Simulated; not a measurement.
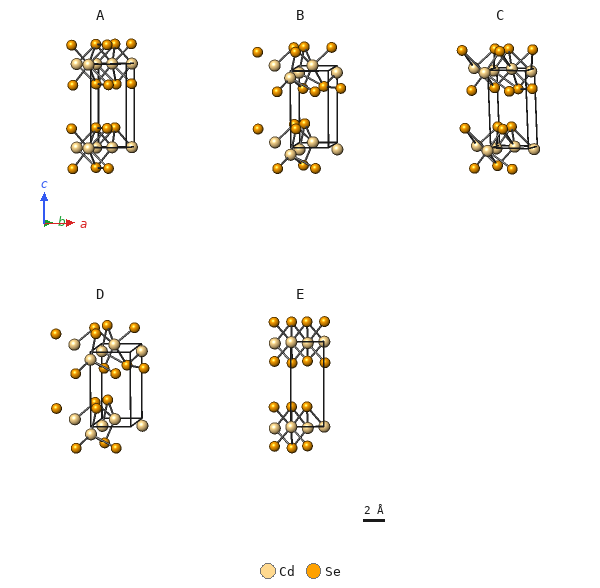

5 geometries from one relaxation of solid CdSe$_{2}$ (built on the MoS2-187 type type), in shuffled order. Style: ball-and-stick. Shown: the cell of the calculation, reduced to other axes, along the b axis. Lengths and directions refer to the drawn axes.

Case: shaken.

All numbers below come from an electronic-structure code, DFT, PBEsol, plane waves, PAW. Settings: plane-wave cutoff 420 eV; k-point mesh 6 × 6 × 2; occupations fermi dirac; smearing width 0.05 eV; no spin polarisation; cell and atoms relaxed; force threshold 0.01 eV/Å; at most 120 steps.

Order the frames from highest to lowest energy.

Answer. E, A, C, B, D. They are steps 0, 5, 13, 23, 44, at +1.896 eV per cell of the calculation, +1.158 eV per cell of the calculation, +0.450 eV per cell of the calculation, +0.223 eV per cell of the calculation relative to the last. The largest move relative to the cell is that of a Se atom, 1.23 Å roughly along −a. By element the largest moves are Se 1.23 Å, Cd 0.74 Å. The volume changes by −2.1 %, with a 3.259 → 4.009 Å (+23.0 %), b 5.710 → 5.765 Å (+1.0 %), c 8.395 → 7.487 Å (−10.8 %), α 89.4° → 71.8°, β 89.3° → 88.6°, γ 89.3° → 69.1°. Some distances before and after: Cd–Se 2.764 → 4.372 Å, Se–Se 3.347 → 4.892 Å, Cd–Se 4.216 → 3.075 Å, Cd–Se 2.725 → 3.761 Å. New near contacts form: Cd–Se (4.22 → 3.08 Å), Se–Se (3.21 → 2.40 Å). Near contacts open: Cd–Se (2.73 → 3.76 Å), Cd–Se (2.76 → 4.37 Å), Cd–Se (2.79 → 3.77 Å). Bond angles that change, for instance: Se–Cd–Se 76.3° → 128.3°, Se–Cd–Se 135.9° → 99.7°, Se–Cd–Se 139.6° → 107.5°. The space group stays P1 (No. 1). After 38 accepted moves (44 points after the start) the energy has fallen by 1.896 eV per cell of the calculation. The largest force component goes from 0.73 to 0.0042 eV/Å. The pressure goes from 2.61 to 0.01 GPa. The line search rejected the trial steps at points 17, 27, 28, 38 of the run, counted from 0. At 2 points the geometry stayed and the basis and grid were re-selected for the new cell (energy shift of 0.102 eV per cell of the calculation at most each time).

Limits of the set-up: the k-point mesh may be coarse for a cell with partly filled bands; without a dispersion correction the spacing of layers or molecules that only dispersion holds together is unreliable.

Run time: the PBEsol relaxation behind this (6 atoms in its input) needed 14 min on 2 threads of Intel Xeon at 2.7 GHz, with a peak memory of 0.63 GiB. The command was `dft run input.yaml --threads 2 --pin off --max-ram 2211MiB --backend cpu --events-out ev --progress --plain --runs-dir out`. The host was shared, and the program was a development build.
